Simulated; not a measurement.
Al: geometry relaxation

Al (2 atoms in the cell), computed with DFT, PBE, PAW with the program's default frozen-core files, scalar-relativistic, no spin polarisation.

Its volume is 0.65 times that of the source entry. It belongs to a series of runs on one base structure; here: shape and atoms relaxed at 0.65 of the volume. Figures and captions count atoms from 1; the log counts them from 0 in places.

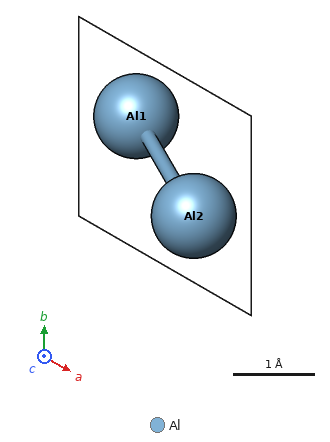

The structure as given in the input (ball-and-stick view of the cell of the calculation, along the c axis; atoms are numbered from 1 in the order of the input).

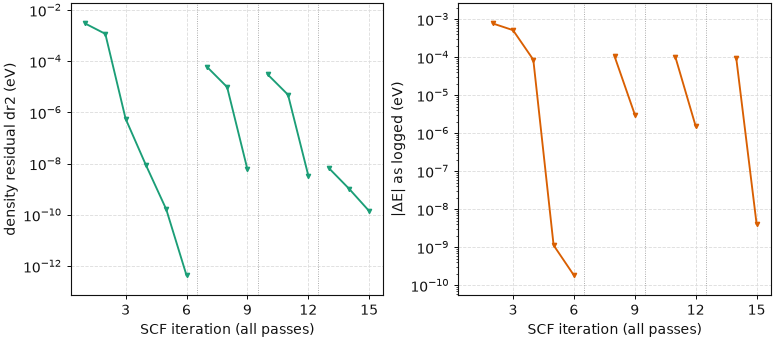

Convergence of the self-consistent field: density residual dr2 and size of the energy change against the SCF iteration. The dotted lines part the SCF passes of the relaxation: geometry steps, rejected trials and re-solves on a re-selected basis. The passes take 6, 3, 3 and 3 iterations.

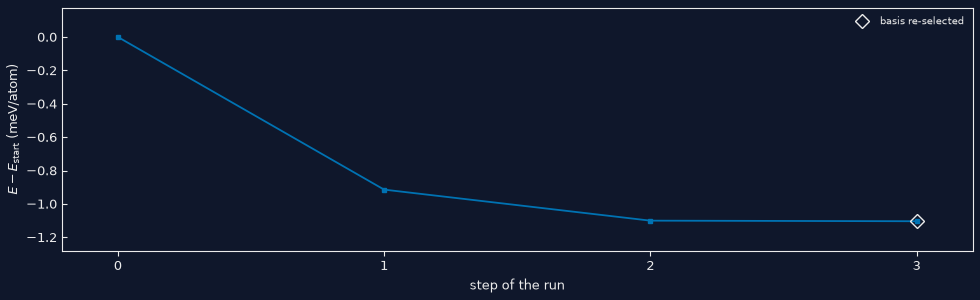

Progress of the relaxation, step by step (the first geometry is step 0 here and step 1 in the log).

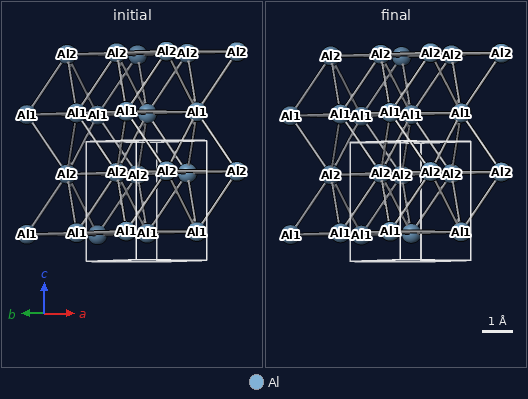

Before (left) and after (right) the relaxation, at one scale (ball-and-stick view of the cell of the calculation, repeated 2 × 3 × 2, seen at an oblique angle). After 2 geometry steps the energy has fallen by 1.1 meV per atom. All forces vanish by symmetry, so only the cell relaxes. The pressure goes from 80.51 to 80.37 GPa. The atoms keep their places relative to the cell (all moves are under 0.005 Å). The drawn cell changes at constant volume: a = b 2.473 → 2.482 Å (+0.4 %), c 4.087 → 4.058 Å (−0.7 %). Among the contacts that change: Al1–Al2 2.493 → 2.484 Å, Al1–Al1 2.473 → 2.482 Å. The space group stays P6_3/mmc (No. 194). A last SCF at the same geometry on a re-selected plane-wave basis shifts the energy by next to nothing (0.0 meV per atom). (Atoms are counted from 1 in the order of the input.)

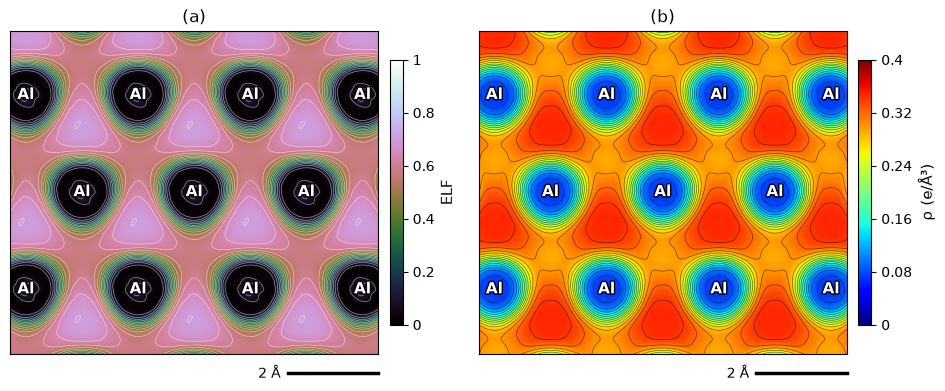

(a) electron localisation function; (b) valence charge density (pseudo) on the (001) plane of the conventional cell. Atoms in the plane: Al. Al–Al (2.48 Å): the density is about 0.33 e/Å³ at the midpoint, a local maximum along the line; the ELF peaks at about 0.65 between the atoms. Away from the nuclei the density in this plane falls to 0.28 e/Å³ at its lowest. The fields are those of the smooth PAW valence density.

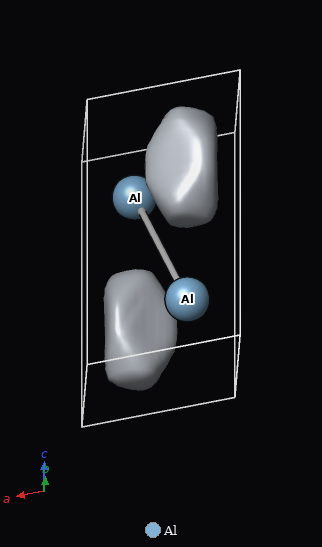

Isosurface of the ELF at 0.65 (grey), seen at an oblique angle. Core shells and regions of very low density are left out. Sticks mark near contacts. The outline is the cell set on symmetry axes. Values along some short contacts: Al–Al (2.48 Å): the ELF peaks at about 0.65 between the atoms.

These pictures come from the run below.

The input
```yaml
crystal:
  lattice:
    - [2.4730437229, 0.0, 0.0]
    - [-1.2365218615, 2.1417186887, 0.0]
    - [0.0, 0.0, 4.0873666874]
  atoms:
    - { symbol: Al, position: [0.3333333333, 0.6666666667, 0.25] }
    - { symbol: Al, position: [0.6666666667, 0.3333333333, 0.75] }
kpoints:
  mp_grid: { grid: [15, 15, 8] }
scf:
  occupations: { method: fermi_dirac, width: 0.08 }
hamiltonian:
  xc: pbe
  pseudopotentials: { kind: paw }
output:
  forces: true
  stress: true
  write_density: true
  write_potential: true
  elf: true
  volumetric_format: npy
relax:
  f_tol: 0.005
  max_steps: 30
  cell: { stress_tol: 0.27, fix: [volume] }
```

Command:
```bash
dft run input.yaml --threads 1 --pin off --max-ram 2048MiB --backend cpu --events-out ev --progress --plain --runs-dir out
```

What the program printed
```
Engine: dft, aarch64-unknown-linux-gnu
Pseudopotentials: kind: paw
Pseudopotential: Al, paw, valence charge 3, recommended cutoff 420 eV (normal), Al.paw
Functional definition: PBE
  parameter kappa = 0.804
  parameter beta = 0.06672455060314922
  exchange = pbe_x(kappa = kappa, mu = beta*pi^2/3)
  correlation = pbe_c(beta = beta)
Crystal: 2 atoms, lattice volume = 21.649 Å³
Basis set: ecut = 420 eV, 391 PW (Γ), exchange–correlation on 36×36×60 points (8 copies of the dense FFT grid, shifted against one another)
Bands: 7, of which v1, the nominal top of the filled ones, is band 3 counted from 1 (2 counted from 0)
Symmetry: 24 space group operations
Space group: P63/mmc (ITA 194), of the structure as read, at distance tolerance 2.8e-5 Å
k-points: 135 of 1800
Non-local potential: Al, projectors of the file, l = 0: 2, l = 1: 2, l = 2: 1
PAW form: soft (Blöchl's): semilocal exchange-correlation on the pseudo side does not see the compensation charge
PAW one-centre angular grid: Al, 110 points (default); XC on 64 Gauss nodes
Initial density: superposition of atomic densities (neutral atoms: chi_scale 0, normalization atom), corrected by the library's trained network
Initial wavefunctions: pseudopotential atomic-orbital guess
Functional: x = pbe(κ = 0.804, μ = 0.2195149727645171), c = pbe(β = 0.06672455060314922)
SCF iter   1: F=—  HF=-1072.937892 eV  |F-HF|=—  |Δ(HF+E_count)|=         —  Δρ=3.94e-3  dr2=3.01e-3  ethr=1.77e-3  ⟨swp⟩=5.6  Hψ=8062  notcnv=0
preconditioner: auto → none  [metal: Δε(μ)=0.059 eV  Ē_g=11.701 eV  σ=0.080 eV  W_gap=0.18  n_scr=2 (ndim 8)  ℏωp=19.5 eV  f_vac=0.000  D(μ)=0.71/eV (n_scr^D=2)  sad-step TF]
SCF iter   2: F=—  HF=-1072.937116 eV  |F-HF|=—  |Δ(HF+E_count)|=   7.77e-4  Δρ=2.45e-3  dr2=1.18e-3  ethr=5.02e-5  ⟨swp⟩=1.0  Hψ=2032  notcnv=0
SCF iter   3: F=—  HF=-1072.936599 eV  |F-HF|=—  |Δ(HF+E_count)|=   5.17e-4  Δρ=7.68e-5  dr2=5.70e-7  ethr=1.97e-5  ⟨swp⟩=1.4  Hψ=1036  notcnv=0
SCF iter   4: F=—  HF=-1072.936513 eV  |F-HF|=—  |Δ(HF+E_count)|=   8.62e-5  Δρ=7.99e-6  dr2=8.86e-9  ethr=9.50e-9  ⟨swp⟩=2.0  Hψ=1358  notcnv=0
iter 5 did not close the SCF: its close was put off for the readings that it lacked (scf_convergence_deferred on its scf_iter line)
SCF iter   5: F=-1072.936513 eV  HF=-1072.936513 eV  |F-HF|=1.75e-10  |Δ(HF+E_count)|=   1.13e-9  Δρ=1.58e-6  dr2=1.67e-10  ethr=1.48e-10  ⟨swp⟩=2.0  Hψ=1247  notcnv=0
SCF iter   6: F=-1072.936513 eV  HF=-1072.936513 eV  |F-HF|=0.00e0  |Δ(HF+E_count)|=  1.83e-10  Δρ=6.60e-8  dr2=4.38e-13  ethr=2.78e-12  ⟨swp⟩=3.7  Hψ=3470  notcnv=0
SCF 1 converged in 6 iterations: F = -1072.936513 eV  dr2 = 4.38e-13
  greatest PAW one-centre occupation: 0.496 electrons in one spin orbital (limit 2), on the Al atom at site 1 (counted from 0), in its partial waves of l = 0
relax step   1: F+E_penalty+E_count = -1072.93651281 eV  Δ(F+E_penalty+E_count) = +0.000e0 eV  max|allowed force component| = 9.252e-18 eV/Å  Δτ_max = 0.0000 Å  P = +80.506 GPa  Ω = 21.649 Å³  fix = [volume]  reactions: volume +80.506 GPa  (6 SCF iters, accepted)
Initial density: handed on by an earlier stage of this run
Initial wavefunctions: those handed on with the density
iter 1 solved again at ethr=1.05e-6 eV; its pass at ethr=3.10e-3 eV (dr2=6.33e-5 eV) is discarded
SCF iter   1: F=—  HF=-1072.938452 eV  |F-HF|=—  |Δ(HF+E_count)|=         —  Δρ=5.49e-4  dr2=6.15e-5  ethr=1.05e-6  ⟨swp⟩=1.4  Hψ=8717  notcnv=0
preconditioner: auto → none  [metal: Δε(μ)=0.058 eV  Ē_g=11.694 eV  σ=0.080 eV  W_gap=0.18  n_scr=2 (ndim 8)  ℏωp=19.5 eV  f_vac=0.000  D(μ)=0.69/eV (n_scr^D=2)]
SCF iter   2: F=—  HF=-1072.938345 eV  |F-HF|=—  |Δ(HF+E_count)|=   1.07e-4  Δρ=2.21e-4  dr2=9.85e-6  ethr=1.02e-6  ⟨swp⟩=1.0  Hψ=948  notcnv=0
SCF iter   3: F=-1072.938342 eV  HF=-1072.938342 eV  |F-HF|=1.96e-9  |Δ(HF+E_count)|=   3.11e-6  Δρ=7.49e-6  dr2=6.08e-9  ethr=3.33e-9  ⟨swp⟩=5.7  Hψ=4371  notcnv=0
SCF 2 converged in 3 iterations: F = -1072.938342 eV  dr2 = 6.08e-9
relax step   2: F+E_penalty+E_count = -1072.93834173 eV  Δ(F+E_penalty+E_count) = -1.829e-3 eV  max|allowed force component| = 2.313e-17 eV/Å  Δτ_max = 0.0000 Å  P = +80.420 GPa  Ω = 21.649 Å³  energy of the carried Pulay correction = -3.040e-7 eV  fix = [volume]  reactions: volume +80.420 GPa  (3 SCF iters, dr2 threshold 2.00e-7 eV, accepted)
iter 1 solved again at ethr=5.25e-7 eV; its pass at ethr=3.10e-3 eV (dr2=3.15e-5 eV) is discarded
SCF iter   1: F=—  HF=-1072.938817 eV  |F-HF|=—  |Δ(HF+E_count)|=         —  Δρ=3.88e-4  dr2=3.05e-5  ethr=5.25e-7  ⟨swp⟩=1.5  Hψ=8694  notcnv=0
preconditioner: auto → none  [metal: Δε(μ)=0.027 eV  Ē_g=11.682 eV  σ=0.080 eV  W_gap=0.08  n_scr=2 (ndim 8)  ℏωp=19.5 eV  f_vac=0.000  D(μ)=0.69/eV (n_scr^D=2)]
SCF iter   2: F=—  HF=-1072.938716 eV  |F-HF|=—  |Δ(HF+E_count)|=   1.01e-4  Δρ=1.58e-4  dr2=4.94e-6  ethr=5.09e-7  ⟨swp⟩=1.0  Hψ=952  notcnv=0
SCF iter   3: F=-1072.938714 eV  HF=-1072.938714 eV  |F-HF|=1.22e-9  |Δ(HF+E_count)|=   1.53e-6  Δρ=5.72e-6  dr2=3.46e-9  ethr=3.33e-9  ⟨swp⟩=5.5  Hψ=4297  notcnv=0
SCF 3 converged in 3 iterations: F = -1072.938714 eV  dr2 = 3.46e-9
relax step   3: F+E_penalty+E_count = -1072.93871422 eV  Δ(F+E_penalty+E_count) = -3.725e-4 eV  max|allowed force component| = 6.939e-18 eV/Å  Δτ_max = 0.0000 Å  P = +80.371 GPa  Ω = 21.649 Å³  energy of the carried Pulay correction = -5.252e-7 eV  fix = [volume]  reactions: volume +80.371 GPa  (3 SCF iters, dr2 threshold 2.00e-7 eV, accepted)
Initial wavefunctions: pseudopotential atomic-orbital guess (no wavefunctions were taken with the density)
iter 1 solved again at ethr=1.94e-9 eV; its pass at ethr=3.10e-3 eV (dr2=1.17e-7 eV) is discarded
SCF iter   1: F=—  HF=-1072.938814 eV  |F-HF|=—  |Δ(HF+E_count)|=         —  Δρ=1.22e-5  dr2=6.90e-9  ethr=1.94e-9  ⟨swp⟩=3.7  Hψ=11191  notcnv=0
SCF iter   2: F=—  HF=-1072.938721 eV  |F-HF|=—  |Δ(HF+E_count)|=   9.29e-5  Δρ=6.05e-6  dr2=1.07e-9  ethr=1.15e-10  ⟨swp⟩=2.0  Hψ=1394  notcnv=0
SCF iter   3: F=-1072.938721 eV  HF=-1072.938721 eV  |F-HF|=6.78e-10  |Δ(HF+E_count)|=   4.11e-9  Δρ=2.27e-6  dr2=1.41e-10  ethr=9.72e-12  ⟨swp⟩=6.7  Hψ=5148  notcnv=0
SCF 4 converged in 3 iterations: F = -1072.938721 eV  dr2 = 1.41e-10
relax step   4: F+E_penalty+E_count = -1072.93872147 eV  Δ(F+E_penalty+E_count) = -7.255e-6 eV  max|allowed force component| = 9.252e-18 eV/Å  Δτ_max = 0.0000 Å  P = +80.370 GPa  Ω = 21.649 Å³  fix = [volume]  reactions: volume +80.370 GPa  stress off target by 4.46e-2 GPa on what of the cell is left free  SCF on the basis re-selected at this cell (its energy is not comparable with the rows above)  (3 SCF iters)
basis re-selected at this cell: Δ(F+E_penalty+E_count) = -7.255e-6 eV, ΔP = -0.001 GPa vs the last step (what re-selecting the basis moved, of the pressure what is left beyond the Pulay correction that the steps carried, after the strain that the cell walked since its last selection, with what the two solves' SCF thresholds leave and, on support functions, any second-order correction that the steps lacked; it is no measure of the basis error at this ecutwfc). This SCF's stress stands 4.46e-2 GPa from its target on what of the cell is left free (relax.cell.stress_tol is 2.70e-1 GPa) and its largest allowed force component is 9.25e-18 eV/Å (relax.f_tol is 5.00e-3 eV/Å): within both
SCF converged after 3 iterations
Free energy (F): -1072.938721 eV
Harris-Foulkes:  -1072.938721 eV  (|F-HF|=6.78e-10)
Internal energy: -1072.924535 eV  (E = F + TS)
E sigma→0 (E₀):  -1072.931628 eV
Entropy (-TS):   -0.014187 eV (-7.093 meV/atom)
Fermi energy:    13.118768 eV
--- Per-component energies (eV) ---
  E_band       = 44.361978
  E_kinetic    = 61.404086
  E_local      = 32.688168  (includes V_loc(G=0)·N_el)
  E_nonlocal   = 24.083629
  E_hartree    = 0.609910
  E_xc         = -85.677330
  E_vxc        = -65.884909  (∫ρ·V_xc dr)
  E_paw        = -936.827583  (= ΣΔE_a)
  E_vpaw       = -9.148810  (= ΣTr[D̂ρ^β])
  E_aug_tail   = -0.000005  (compensation charges beyond the density's cutoff)
  E_ewald      = -169.205410
  E_smearing   = -0.014187  (= −TS)
  E_closure    = 0.000000  (closes the sum)
  Σ components = -1072.938721   (vs F -1072.938721, Δ=0.00e0)
--- Forces (eV/Å), atoms counted from 1 ---
  atom   1  Al    -0.00000000     0.00000000     0.00000000
  atom   2  Al     0.00000000    -0.00000000     0.00000000
  max |Σ_I F_I| component: 4.63e-18 eV/Å
--- Stress (GPa, compression-positive) ---
       80.347823       0.000000       0.000000
        0.000000      80.347823       0.000000
        0.000000       0.000000      80.414676
  P = ⅓ Tr σ = 80.3701 GPa (803.701 kbar)
--- Band table (eV; the first three rows and the last of 135) ---
  k-point 0: bands = ["-1.2293", "6.7441", "8.0552", "26.4949", "26.4949", "27.4701", "27.4701"]
  k-point 1: bands = ["-1.0895", "5.3386", "9.6871", "26.1974", "26.5725", "26.5725", "27.4932"]
  k-point 2: bands = ["-0.6715", "3.6634", "12.0415", "23.4375", "26.7906", "26.7906", "27.5394"]
  k-point 134: bands = ["9.8207", "9.8207", "10.4682", "10.4682", "13.0476", "13.0476", "26.7587"]
--- Relaxed structure (3 steps of the walk, 3 accepted, 1 SCFs on fresh bases) ---
  F+E_penalty+E_count = -1072.93872147 eV   max|allowed force component| = 9.252e-18 eV/Å   (the final SCF, on the basis selected at the relaxed cell)
  cell:  # Å, volume = 21.6490 Å³
    - [2.482118596138761, 2.8973447435531382e-11, 0.0]
    - [-1.2410592980944721, 2.1495777594474474, 0.0]
    - [0.0, 0.0, 4.057533682651137]
  atoms:
    - { symbol: Al, position: [0.33333333333333337, 0.6666666666666667, 0.25] }
    - { symbol: Al, position: [0.6666666666666665, 0.3333333333333334, 0.7500000000000001] }
```

File rho_z.tsv
```
# z_ang	rho[e/angstrom^3]
# format = dft-planar-average/11
# lattice	2.482118596	0.000000000	0.000000000
# lattice	-1.241059298	2.149577759	0.000000000
# lattice	0.000000000	0.000000000	4.057533683
# sites	2
# site	13	-0.000000000	1.433051840	1.014383421
# site	13	1.241059298	0.716525920	3.043150262
0.000000	3.004499e-1
0.135251	2.989603e-1
0.270502	2.940424e-1
0.405753	2.852133e-1
0.541004	2.740978e-1
0.676256	2.641702e-1
0.811507	2.575545e-1
0.946758	2.543545e-1
1.082009	2.543545e-1
1.217260	2.575545e-1
1.352511	2.641702e-1
1.487762	2.740978e-1
1.623013	2.852133e-1
1.758265	2.940424e-1
1.893516	2.989603e-1
2.028767	3.004499e-1
2.164018	2.989603e-1
2.299269	2.940424e-1
2.434520	2.852133e-1
2.569771	2.740978e-1
2.705022	2.641702e-1
2.840274	2.575545e-1
2.975525	2.543545e-1
3.110776	2.543545e-1
3.246027	2.575545e-1
3.381278	2.641702e-1
3.516529	2.740978e-1
3.651780	2.852133e-1
3.787031	2.940424e-1
3.922283	2.989603e-1
```

File v_z.tsv
```
# z_ang	v_es[eV]	v_tot[eV]
# format = dft-planar-average/11
# xc	pbe
# density_cutoff_ev	1680
# datasets	Al=:simpson_from_first_knot:soft
# lattice	2.482118596	0.000000000	0.000000000
# lattice	-1.241059298	2.149577759	0.000000000
# lattice	0.000000000	0.000000000	4.057533683
# sites	2
# site	13	-0.000000000	1.433051840	1.014383421
# site	13	1.241059298	0.716525920	3.043150262
0.000000	8.980643e0	-1.973598e0
0.135251	8.367501e0	-2.617894e0
0.270502	6.848275e0	-4.099372e0
0.405753	5.144047e0	-5.846238e0
0.541004	3.880944e0	-7.532360e0
0.676256	3.213339e0	-8.770607e0
0.811507	2.936271e0	-9.463540e0
0.946758	2.837042e0	-9.775784e0
1.082009	2.837042e0	-9.775784e0
1.217260	2.936271e0	-9.463540e0
1.352511	3.213339e0	-8.770607e0
1.487762	3.880944e0	-7.532360e0
1.623013	5.144047e0	-5.846238e0
1.758265	6.848275e0	-4.099372e0
1.893516	8.367501e0	-2.617894e0
2.028767	8.980643e0	-1.973598e0
2.164018	8.367501e0	-2.617894e0
2.299269	6.848275e0	-4.099372e0
2.434520	5.144047e0	-5.846238e0
2.569771	3.880944e0	-7.532360e0
2.705022	3.213339e0	-8.770607e0
2.840274	2.936271e0	-9.463540e0
2.975525	2.837042e0	-9.775784e0
3.110776	2.837042e0	-9.775784e0
3.246027	2.936271e0	-9.463540e0
3.381278	3.213339e0	-8.770607e0
3.516529	3.880944e0	-7.532360e0
3.651780	5.144047e0	-5.846238e0
3.787031	6.848275e0	-4.099372e0
3.922283	8.367501e0	-2.617894e0
```

Trajectory as extended XYZ (Å, eV, eV/Å), 4 frames, from step=1 to step=4
```
2
Lattice="2.4730 0.0000 0.0000 -1.2365 2.1417 0.0000 0.0000 0.0000 4.0874" Properties=species:S:1:pos:R:3:forces:R:3 step=1 energy=-1072.93651 pressure_GPa=80.51
Al    0.0000    1.4278    1.0218    0.0000   0.0000   0.0000
Al    1.2365    0.7139    3.0655    0.0000   0.0000   0.0000
2
Lattice="2.4783 0.0000 0.0000 -1.2391 2.1463 0.0000 0.0000 0.0000 4.0701" Properties=species:S:1:pos:R:3:forces:R:3 step=2 energy=-1072.93834 pressure_GPa=80.42
Al    0.0000    1.4308    1.0175    0.0000   0.0000   0.0000
Al    1.2391    0.7154    3.0526    0.0000   0.0000   0.0000
2
Lattice="2.4821 0.0000 0.0000 -1.2411 2.1496 0.0000 0.0000 0.0000 4.0575" Properties=species:S:1:pos:R:3:forces:R:3 step=3 energy=-1072.93871 pressure_GPa=80.37
Al    0.0000    1.4331    1.0144    0.0000   0.0000   0.0000
Al    1.2411    0.7165    3.0431    0.0000   0.0000   0.0000
2
Lattice="2.4821 0.0000 0.0000 -1.2411 2.1496 0.0000 0.0000 0.0000 4.0575" Properties=species:S:1:pos:R:3:forces:R:3 step=4 energy=-1072.93872 pressure_GPa=80.37
Al    0.0000    1.4331    1.0144    0.0000   0.0000   0.0000
Al    1.2411    0.7165    3.0431    0.0000   0.0000   0.0000
```

Key numbers

```tsv
quantity	value
outcome	converged
space group (tolerance 0.01 Å)	P6₃/mmc (194)
electrons treated	6
free energy	−1072.9387 eV
Fermi energy	13.119 eV
pressure	80.37 GPa
final volume	21.65 Å³
largest force (length of the vector) at the end	under 0.001 eV/Å
final cell	a = 2.482 Å, b = 2.482 Å, c = 4.058 Å, α = 90.00°, β = 90.00°, γ = 120.00°
hardware	1 thread of Arm Neoverse V2, 112 GiB of memory available, shared host
wall time	4.4 s
peak memory	0.29 GiB
```

Notes

The cell is under a pressure of 80 GPa at this level, so it is not at its volume of zero pressure.
